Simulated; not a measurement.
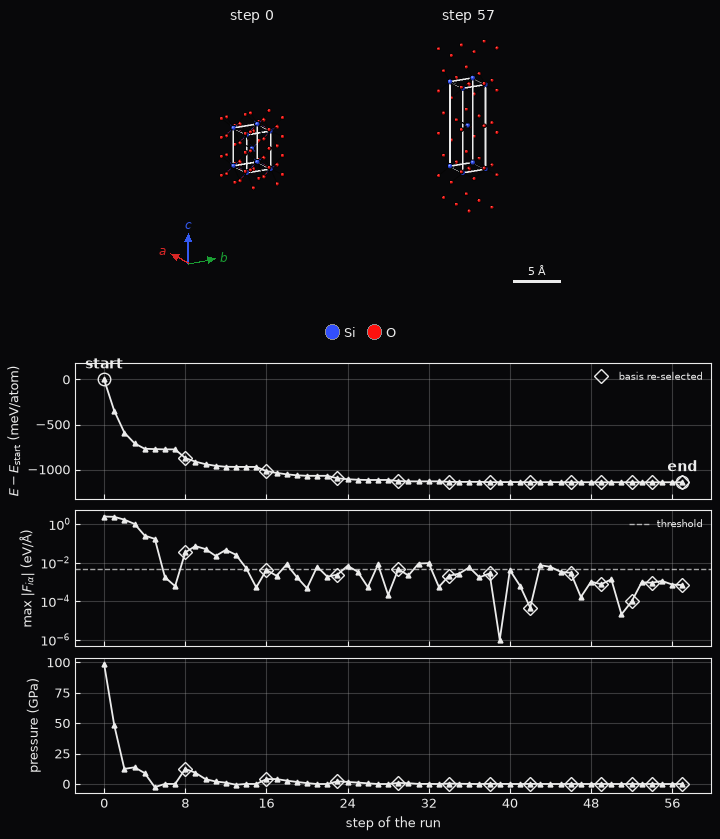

First and last geometry of a relaxation of solid SiO2 (built on the tetragonal host type), with the history of the run. A ball-and-stick model of the cell of the calculation, seen from a free direction.

These are results of an electronic-structure code, DFT, PBE, plane waves, PAW, not measurements. Set-up: plane-wave cutoff 420 eV; k-point mesh 8 × 8 × 6; occupations fermi dirac; smearing width 0.02 eV; no spin polarisation; cell and atoms relaxed; force threshold 0.005 eV/Å.

Question: Did the run converge, and what did it change?

Answer: It converged. Over 45 accepted moves (57 points after the start) the energy falls by 1142 meV per atom. Largest force component: 2.5 eV/Å at the start, 0.00069 eV/Å at the end. The pressure goes from 98.87 to 0.02 GPa. At 12 points the geometry stayed and the basis and grid were re-selected for the new cell (energy shift of 96.0 meV per atom at most each time). The largest moves relative to the cell, 1.05 Å, are those of O atoms. Si stays in place. Cell: a = b 2.972 → 2.836 Å (−4.6 %), c 4.313 → 9.615 Å (+122.9 %). Volume +103.1 %. Among the contacts that change: O–Si 1.975 → 4.197 Å, Si–Si 3.011 → 5.209 Å, O–Si 1.714 → 1.657 Å. Near contacts open: O–Si (1.98 → 4.20 Å). Among the angles between lasting bonds that change: O–Si–O 120.2° → 117.7°, Si–O–Si 120.2° → 117.7°. The space group stays P4_2/nmc (No. 137).

```
step  E − E(0), meV/atom  largest force component, eV/Å  pressure, GPa  volume, Å³/atom                      note
   0                0.00                         2.5057          98.87            6.349                          
   1             -347.83                         2.4083          48.39            6.941                          
   2             -590.14                         1.7165          12.40            7.579                          
   3             -708.90                         1.0320          13.73            7.674                          
   4             -769.53                         0.2574           8.98            7.987                          
   5             -773.25                         0.1729          -2.60            8.242                          
   6             -776.18                         0.0018           0.07            8.183                          
   7             -776.17                         0.0006           0.00            8.184                          
   8             -872.16                         0.0345          12.42            8.184  same geometry, new basis
   9             -912.56                         0.0735           9.26            8.451                          
  10             -940.65                         0.0512           3.97            8.744                          
  12             -969.42                         0.0467           1.12            9.146                          
  15             -971.09                         0.0005          -0.01            9.247                          
  17            -1037.73                         0.0021           4.06            9.411                          
  20            -1069.87                         0.0005           0.74           10.008                          
  22            -1069.84                         0.0019           0.01           10.121                          
  25            -1113.67                         0.0034           1.17           10.538                          
  27            -1115.95                         0.0081          -0.01           10.899                          
  30            -1131.44                         0.0022           0.65           11.154                          
  32            -1131.43                         0.0095           0.10           11.549                          
  35            -1137.81                         0.0027           0.19           11.781                          
  37            -1137.06                         0.0017          -0.01           11.997                          
  40            -1139.28                         0.0041           0.03           12.314                          
  42            -1141.10                         0.0000           0.08           12.309  same geometry, new basis
  45            -1140.35                         0.0034           0.00           12.530                          
  47            -1141.20                         0.0002           0.03           12.611                          
  50            -1141.28                         0.0014           0.02           12.776                          
  52            -1141.70                         0.0001           0.02           12.790  same geometry, new basis
  55            -1141.53                         0.0011          -0.01           12.906                          
  57            -1141.74                         0.0007           0.02           12.893  same geometry, new basis
```

Timing: the PBE relaxation behind this (6 atoms in its input) took 71 s (wall time) on 2 threads of AMD EPYC 7R13 (Zen 3), with a peak memory of 0.61 GiB. The command was `dft run input.yaml --threads 2 --pin off --max-ram 20275MiB --backend cpu --events-out ev --progress --plain --runs-dir out`. The machine was shared, so the time is rough. The program was a development build.
